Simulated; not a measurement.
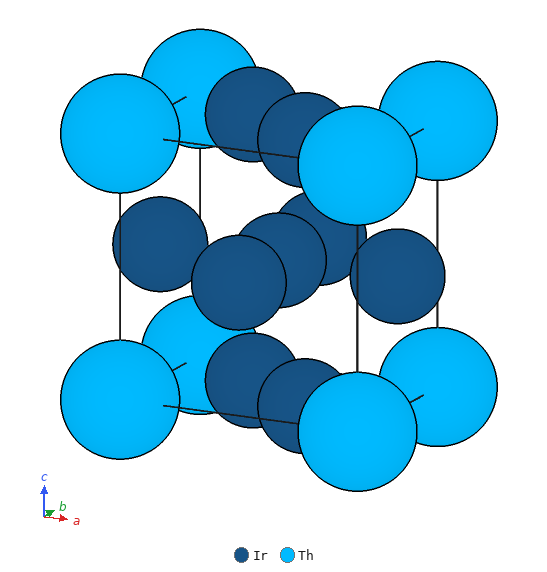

Structure drawing (spheres-only), viewed slightly off an axis. Thin lines show the simulation cell, with boundary atoms drawn in all their periodic places.

```yaml
crystal:
  lattice:
    - [5.30995, 0.00000, 0.00000]
    - [-2.65498, 4.59856, 0.00000]
    - [0.00000, 0.00000, 4.32057]
  atoms:
    - { symbol: Ir, position: [0.50000, 0.00000, 0.50000] }
    - { symbol: Ir, position: [0.50000, 0.50000, 0.50000] }
    - { symbol: Ir, position: [0.00000, 0.50000, 0.50000] }
    - { symbol: Ir, position: [0.33330, 0.66670, 0.00000] }
    - { symbol: Ir, position: [0.66660, 0.33330, 0.00000] }
    - { symbol: Th, position: [0.00000, 0.00000, 0.00000] }
```

Level of theory and settings: DFT, PAW plane waves, r2SCAN, plane waves up to 500 eV, a 7×7×8 mesh of k-points, Fermi-Dirac smearing of 0.077 eV, no spin polarisation.

> What are the atomic charges by Bader's partition?

Th +2.07 e; Ir -0.45 to -0.39 e.

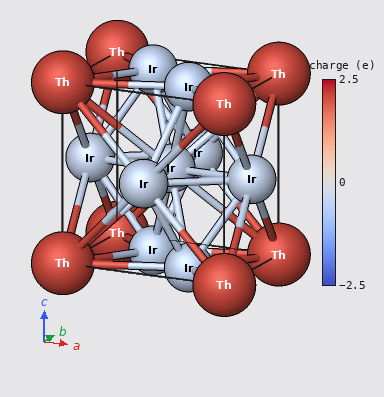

The atoms coloured by those charges.

Provenance: a generated cell, made by putting these elements into a known structure type (the compound may or may not exist in this form); not relaxed. It went into a calculation with the program.

Run time: the run behind this (6 atoms in its input) took 59 s (wall time) on one thread (processor not recorded). The program was a development build.
